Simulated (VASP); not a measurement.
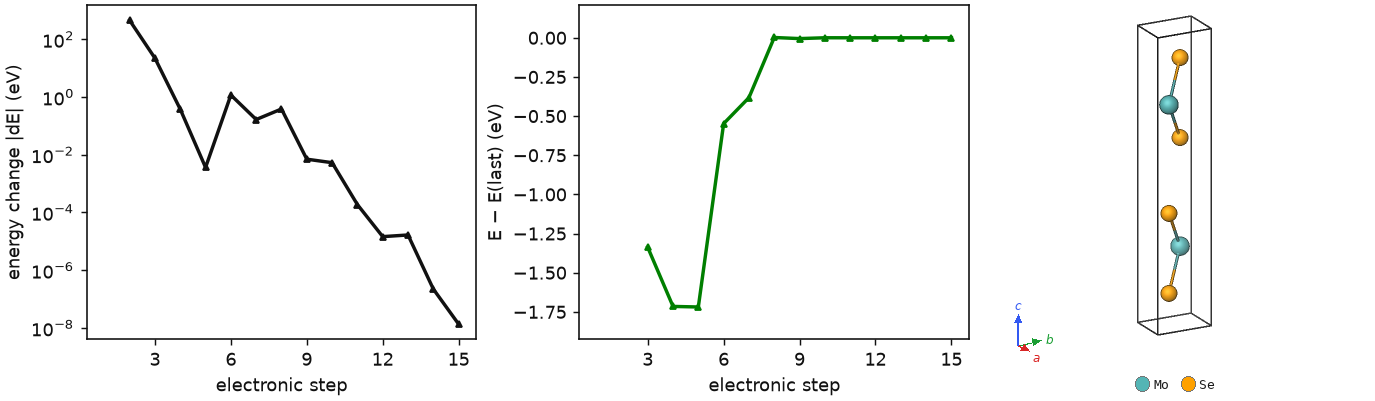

Beside the plot: the structure in its conventional cell.

The plot shows the electronic steps of a calculation: energy change |dE|, free energy less its last value. The first two energies lie far off the scale and aren't drawn.

MoSe2 (P6_3/mmc, 6 atoms in the cell; hydrostatic strain −4.0%); VASP 6.6.1, DFT, PBE, plane waves, PAW; cutoff 520 eV, 12×12×2 k-mesh, Fermi–Dirac smearing of 0.02 eV.

Did the calculation converge?

It converged, after 15 steps. The energy change falls unevenly and jumps up by a factor of two or more twice on the way down, most sharply at step 6 (by a factor of about 300). The jump at step 6 comes where the charge density, held fixed for the first 5 steps, starts to be updated.

Read the energy change at the first and at the last step drawn.

It starts near 500 and ends near 10⁻⁸ eV.

Cost: the PBE single point behind this (6 atoms in its input) took 2.1 min of wall time on one MPI rank of Intel Xeon Platinum 8488C. Launch command: `mpirun -np 1 vasp_std`. The host was shared, so the time is rough.
